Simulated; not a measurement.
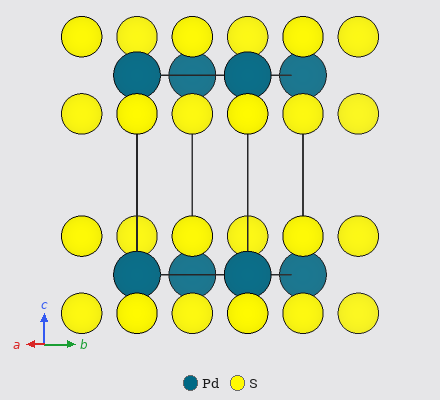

The structure, seen along [210]; the drawing may span several cells.

Structure (in its standard cell), the end point of a relaxation with the program, DFT PBE, scalar-relativistic, plane waves, PAW; the starting structure was generated, so it need not be a known form of this composition:

```xyz
3
Lattice="3.5547 0.0000 0.0000 -1.7773 3.0784 0.0000 0.0000 0.0000 6.4060" Properties=species:S:1:pos:R:3 pbc="T T T"
Pd    0.0000    0.0000    0.0000
S     0.0000    2.0523    1.2396
S     1.7773    1.0261    5.1664
```

### What does the kinematic electron diffraction pattern along [210] look like at 200 kV (B = 0.8 Å²)?

The spots form a rectangular net whose two shortest vectors correspond to d = 6.41 Å and 1.78 Å, 90.0° apart. They are 0 0 1 and 1 -2 0. The pattern has symmetry 2mm. No reflection of this zone is absent.

Strongest reflections with d > 0.80 Å, one of each family (|F|² from tabulated Gaussian fits of the electron scattering factors, times a small damping for the curvature of the Ewald sphere):

```json
{"hkl": "0 0 1", "d (Å)": "6.406", "I (strongest = 100)": "100"}
{"hkl": "1 -2 0", "d (Å)": "1.777", "I (strongest = 100)": "55"}
{"hkl": "1 -2 1", "d (Å)": "1.713", "I (strongest = 100)": "23"}
{"hkl": "0 0 5", "d (Å)": "1.281", "I (strongest = 100)": "22"}
{"hkl": "0 0 4", "d (Å)": "1.601", "I (strongest = 100)": "15"}
{"hkl": "1 -2 5", "d (Å)": "1.039", "I (strongest = 100)": "11"}
```

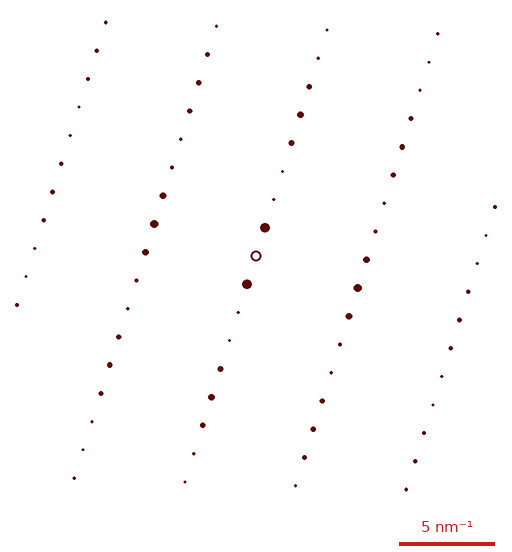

Calculated pattern, seen from the source side with [210] pointing towards the source.

Run time: the PBE cell relaxation behind this (3 atoms in its input) took 90 s on one thread of Arm Neoverse V1, with a peak memory of 0.41 GiB. The command was `dft run input.yaml --threads 1 --pin off --max-ram 2560MiB --backend cpu --events-out ev --progress --plain --runs-dir out`. The host was shared with other jobs. The program was a development build.
